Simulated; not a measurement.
Input structure:

```
CELL_PARAMETERS angstrom
3.49600 0.00000 0.00000
0.00000 6.28200 0.00000
0.00000 0.00000 14.21070
ATOMIC_POSITIONS crystal
Te 0.50000 0.70062 0.90447
Te 0.00000 0.29938 0.40447
Te 0.00000 0.64847 0.65507
Te 0.50000 0.35153 0.15507
Te 0.50000 0.15342 0.61016
Te 0.00000 0.84658 0.11016
Te 0.00000 0.19411 0.85973
Te 0.50000 0.80589 0.35973
W 0.00000 0.45138 0.01504
W 0.50000 0.54862 0.51504
W 0.50000 0.09578 0.99974
W 0.00000 0.90422 0.49974
```

**Before looking at a picture, describe the arrangement of atoms.**

The material is Te2W. The structure has Pmn2_1 (No. 31) symmetry and a primitive orthorhombic lattice. Cell content: 8 Te, 4 W, that is 4 formula units. The Te atoms are each bonded to three W in a trigonal pyramidal arrangement at 2.72 to 2.83 Å. Every W atom has six Te and two W (2.72 to 2.83 Å to Te, 2.84 Å to W) as neighbours. Some metal-metal contacts may not be counted. The contacts within bonding distance build Te2W layers parallel to (001).

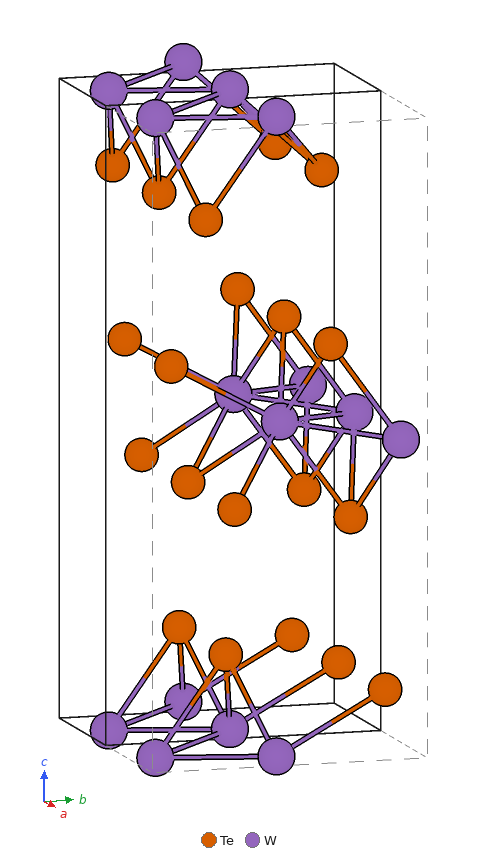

The image is a ball-and-stick drawing of a crystal, viewed slightly off an axis. One conventional unit cell is drawn solid; the view covers 2×1×1 cells. Colours: tellurium orange, tungsten purple.

The model was built from a structure as deposited in the Crystallography Open Database. The cell was then strained or its atoms displaced on purpose. The atoms were relaxed in a fixed cell with the program, DFT, PBE, plane-wave PAW, scalar-relativistic.

The run behind this (12 atoms in its input) took 96 s on 4 threads of Intel Xeon Platinum 8375C (Ice Lake), with a peak memory of 2.2 GiB. Command: `dft run input.yaml --threads 4 --pin off --max-ram 8192MiB --backend cpu --events-out ev --progress --plain --runs-dir out`. The host was shared with other jobs. The program was a development build.
